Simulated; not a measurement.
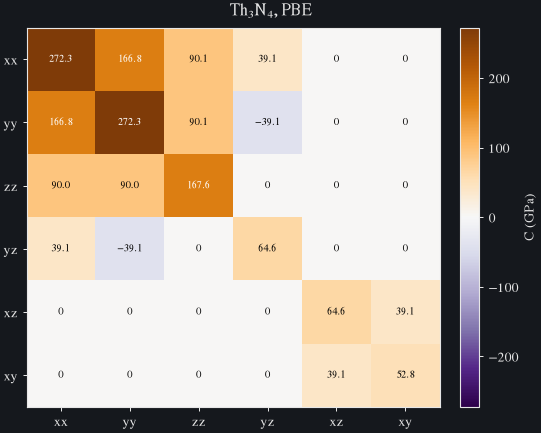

Figure. Stiffness matrix in Voigt order for Th₃N₄, space group R-3m (No. 166) (cell built by us, not taken from a database).

All six eigenvalues of the matrix are positive (the least is 19.2 GPa), so the crystal is mechanically stable. Over all directions E runs from 57 to 248 GPa, a ratio of 4.4, a strong anisotropy. E is 99 GPa along x, 99 GPa along y and 131 GPa along z, and 160 GPa along the body diagonal x + y + z. The Hill averages are K = 147 GPa and G = 48 GPa, Poisson's ratio 0.35; K/G = 3.06.

How it was computed, with an electronic-structure code: plane-wave density functional theory, PAW datasets, Gaussian smearing 0.05 eV: elastic constants from the stress of strained cells with relaxed atoms, Voigt order in the Cartesian frame of the cell vectors, engineering shear strains. Level: PBE, no spin polarisation.

| setting | value |
| --- | --- |
| PAW set | soft_2 |
| wave cutoff | 420 eV |
| k mesh | 8×8×8 |
| symmetry use | detected |

The given structure:
```yaml
crystal:
  lattice:
    - [1.93935, 1.11968, 9.16027]
    - [-1.93935, 1.11968, 9.16027]
    - [0.00000, -2.23937, 9.16027]
  atoms:
    - { symbol: Th, position: [0.00000, 0.00000, 0.00000] }
    - { symbol: Th, position: [0.22186, 0.22186, 0.22186] }
    - { symbol: Th, position: [0.77814, 0.77814, 0.77814] }
    - { symbol: N, position: [0.13259, 0.13259, 0.13259] }
    - { symbol: N, position: [0.86741, 0.86741, 0.86741] }
    - { symbol: N, position: [0.37694, 0.37694, 0.37694] }
    - { symbol: N, position: [0.62306, 0.62306, 0.62306] }
```

Input of the run:
```
crystal:
  lattice:
    - [1.9393476918, 1.1196829119, 9.1602673281]
    - [-1.9393476918, 1.1196829119, 9.1602673281]
    - [0.0, -2.2393658238, 9.1602673281]
  atoms:
    - { symbol: Th, position: [0.0, 0.0, 0.0] }
    - { symbol: Th, position: [0.2218589691, 0.2218589691, 0.2218589691] }
    - { symbol: Th, position: [0.7781410309, 0.7781410309, 0.7781410309] }
    - { symbol: "N", position: [0.1325869385, 0.1325869385, 0.1325869385] }
    - { symbol: "N", position: [0.8674130615, 0.8674130615, 0.8674130615] }
    - { symbol: "N", position: [0.3769354801, 0.3769354801, 0.3769354801] }
    - { symbol: "N", position: [0.6230645199, 0.6230645199, 0.6230645199] }
basis:
  ecutwfc: 420
  ecutrho_ratio: 4
kpoints:
  mp_grid: { grid: [8, 8, 8] }
hamiltonian:
  xc: pbe
scf:
  occupations: { method: gaussian, width: 0.05 }
output:
  forces: true
  stress: true
  eigenvalues: true
elastic:
  mode: relaxed_ion
  stencil: two_point
```

Run as:
```bash
dft run input.yaml --threads 4 --pin off --max-ram 6144MiB --backend cpu --events-out ev --progress --plain --runs-dir out
```

Cost: a run of the PBE elastic-constant calculation behind this (7 atoms in its input) took 5.3 min (wall time) on 4 threads of Arm Neoverse V2. The host was shared, so the time is rough. The program was a development build.
